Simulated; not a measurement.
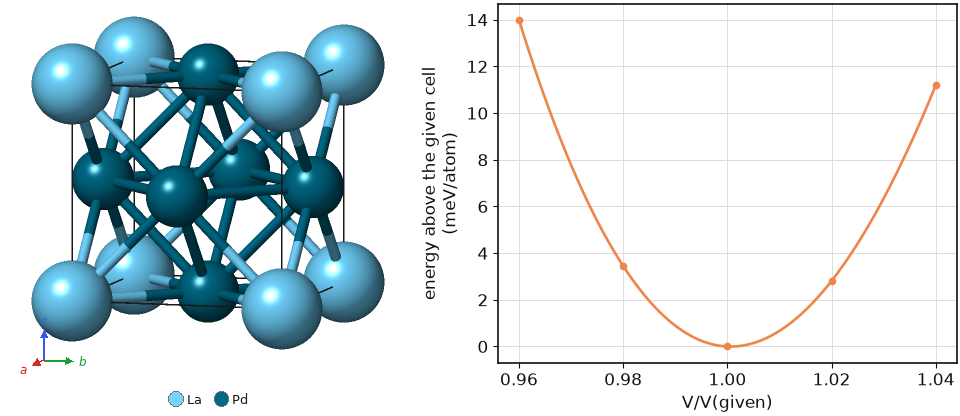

Energy above the given cell against V/V(given) for LaPd₃, space group Pm-3m (No. 221) (cell built by us, not taken from a database). The conventional cell is drawn beside the plot.

V(given) is 17.16 Å³/atom.

The energy above the given cell is 13.99 meV/atom at V/V(given) 0.96 and 11.19 meV/atom at 1.04; the lowest computed point is at V/V(given) 1.00 (0.00 meV/atom), and no other minimum shows. The bulk modulus is 146 GPa. The bulk modulus pressure slope is 5.04. The gap on the k mesh is 0 eV.

Method: plane-wave density functional theory, PAW datasets, Gaussian smearing 0.05 eV: equation of state, the given zero-pressure cell scaled in volume with shape and atoms relaxed (as far as symmetry leaves them free). Level: PBEsol with D3(BJ), no spin polarisation. The state reached is without moments.

```
                setting   value
exact exchange fraction       0
          fraction rule   fixed
     exchange screening   0 1/Å
            wave cutoff  420 eV
                 k mesh   6×6×6
```

Structure:
```
CELL_PARAMETERS angstrom
4.09427 0.00000 0.00000
0.00000 4.09427 0.00000
0.00000 0.00000 4.09427
ATOMIC_POSITIONS crystal
La 0.00000 0.00000 0.00000
Pd 0.00000 0.50000 0.50000
Pd 0.50000 0.50000 0.00000
Pd 0.50000 0.00000 0.50000
```

Note: no spin-orbit coupling, which matters for these elements.

Input of one of the runs behind the figure:
```
crystal:
  lattice:
    - [4.0942658545, 0.0, 0.0]
    - [0.0, 4.0942658545, 0.0]
    - [0.0, 0.0, 4.0942658545]
  atoms:
    - { symbol: La, position: [0.0, 0.0, 0.0] }
    - { symbol: Pd, position: [0.0, 0.5, 0.5] }
    - { symbol: Pd, position: [0.5, 0.5, 0.0] }
    - { symbol: Pd, position: [0.5, 0.0, 0.5] }
basis:
  ecutwfc: 420
  ecutrho_ratio: 4
kpoints:
  mp_grid: { grid: [6, 6, 6] }
hamiltonian:
  xc: pbesol
  dispersion: d3bj
scf:
  occupations: { method: gaussian, width: 0.05 }
output:
  forces: true
  stress: true
  eigenvalues: true
```

Launched with:
```bash
dft run input.yaml --threads 4 --pin off --max-ram 6144MiB --backend cpu --events-out ev --progress --plain --runs-dir out
```

Time and hardware: 5 of the runs behind this (inputs of 4 atoms) took 1 to 1.1 s of wall time each (median 1.1 s), on 4 threads of Arm Neoverse V1. The hosts were shared, so the times are rough. The program was a development build.
